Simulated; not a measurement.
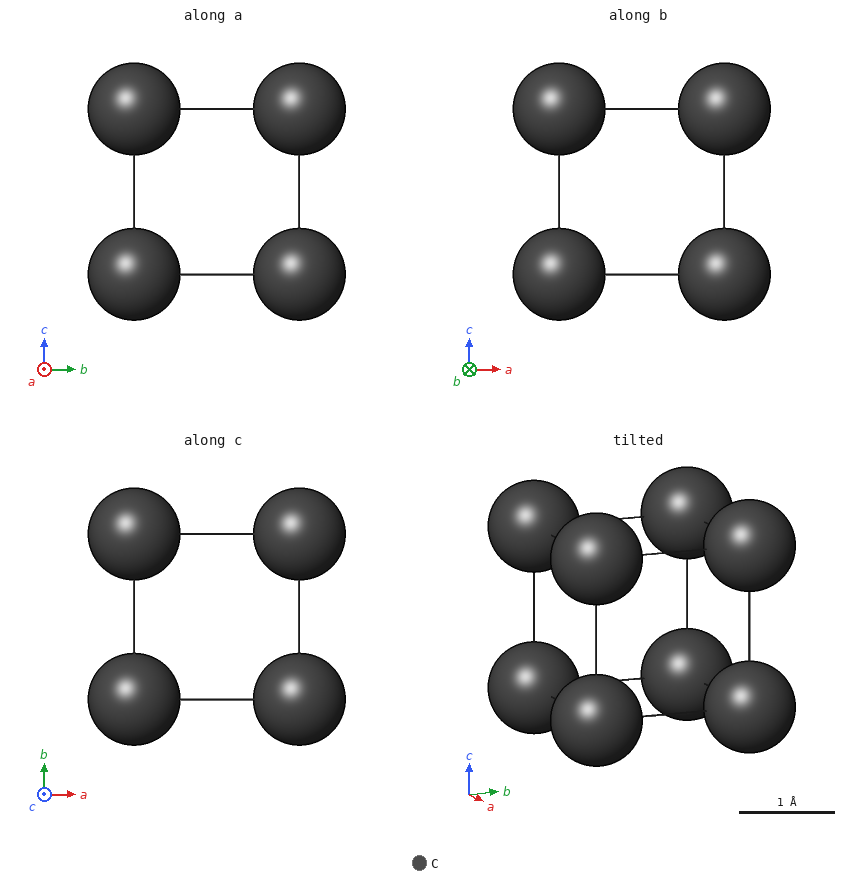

The image is a spheres-only drawing of a crystal, viewed along the a axis, along the b axis, along the c axis and slightly off an axis. The lines enclose the conventional unit cell; boundary atoms appear with their images.

Lattice parameters: a = 1.7443 Å, b = 1.7443 Å, c = 1.7443 Å, α = 90.000°, β = 90.000°, γ = 90.000°.

**Reconstruct the structure as a CIF with its space group and independent sites.**

```cif
data_structure
_symmetry_space_group_name_H-M 'P m -3 m'
_symmetry_Int_Tables_number 221
_cell_length_a 1.7443
_cell_length_b 1.7443
_cell_length_c 1.7443
_cell_angle_alpha 90.000
_cell_angle_beta 90.000
_cell_angle_gamma 90.000
_cell_volume 5.31
loop_
_atom_site_label
_atom_site_type_symbol
_atom_site_symmetry_multiplicity
_atom_site_Wyckoff_symbol
_atom_site_fract_x
_atom_site_fract_y
_atom_site_fract_z
_atom_site_occupancy
C1 C 1 a 0.0000 0.0000 0.0000 1
```

The structure comes from a structure type filled with this element by a generator (whether the element takes this form wasn't checked). This is the structure after a relaxation with DFT, LDA (PW92), plane waves (420 eV) with PAW, scalar-relativistic.

The run behind this took 2.3 s (wall time) on 2 threads of Intel Xeon 6975P-C (Granite Rapids). The host was shared with other jobs. The program was a development build.
